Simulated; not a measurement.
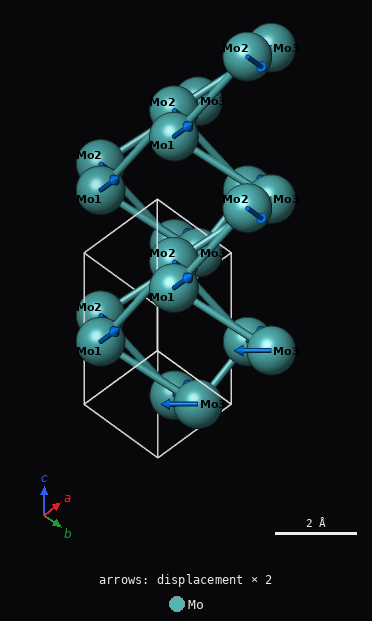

A relaxation of solid Mo (built on the trigonal selenium_152 type) (coarse preliminary run). The starting structure is drawn; blue arrows show the displacements (the part carried along by the change of the cell is left out), 2 times their true length.

Style: ball-and-stick. Shown: the cell of the calculation, repeated 2 × 1 × 2 with one cell outlined, from a free direction.

Case: trigonal selenium type (P3_121, No. 152).

Method: DFT r2SCAN, scalar-relativistic, plane waves, PAW.

Input
```yaml
crystal:
  lattice:
    - [3.6715931285, 0.0, 0.0]
    - [-1.8357965643, 3.1796929216, 0.0]
    - [0.0, 0.0, 4.1655453103]
  atoms:
    - { symbol: Mo, position: [0.2254, 0.0, 0.3333333333] }
    - { symbol: Mo, position: [0.0, 0.2254, 0.6666666667] }
    - { symbol: Mo, position: [0.7746, 0.7746, 0.0] }
basis:
  ecutwfc: 500
kpoints:
  mp_grid: { grid: [6, 6, 4] }
hamiltonian:
  xc: r2scan
scf:
  occupations: { method: gaussian, width: 0.1 }
  lower_state_search: "off"
output:
  forces: true
  stress: true
  eigenvalues: true
relax:
  adjacent_minimum: "off"
  f_tol: 0.04
  max_steps: 70
  cell: { stress_tol: 0.4 }
```

What did the optimiser do to the structure, and how much energy did it gain?

Over 11 accepted moves (12 points after the start) the energy falls by 2981 meV per atom. Largest force component: 11 eV/Å at the start, 0.0014 eV/Å at the end. The pressure goes from 64.83 to 0.19 GPa. The SCF was repeated once at an unchanged geometry on a basis and grid sized afresh for the cell, which shifted the energy by 2.6 meV per atom at most. The largest moves relative to the cell, 0.48 Å, are those of Mo1, Mo2 and Mo3. Mo3 goes along [−1 −1 0]. Cell: a = b 3.672 → 4.406 Å (+20.0 %), c 4.166 → 2.784 Å (−33.2 %). Volume −3.8 %. Some distances before and after: Mo1–Mo1 4.166 → 2.784 Å, Mo1–Mo2 1.996 → 2.708 Å, Mo1–Mo2 (another image) 2.889 → 2.708 Å. Among the angles between lasting bonds that change: Mo2–Mo1–Mo3 103.1° → 71.1°, Mo2–Mo1–Mo2 78.9° → 108.9°, Mo2–Mo1–Mo3 99.0° → 71.1°. The space group (tolerance 0.01 Å) goes from P3_121 (No. 152) to R-3m (No. 166).

Limits of the set-up: the k-point mesh may be coarse for a cell with partly filled bands.

The r2SCAN cell relaxation behind this (3 atoms in its input) took 98 s of wall time on one thread (processor not recorded). The program was a development build.
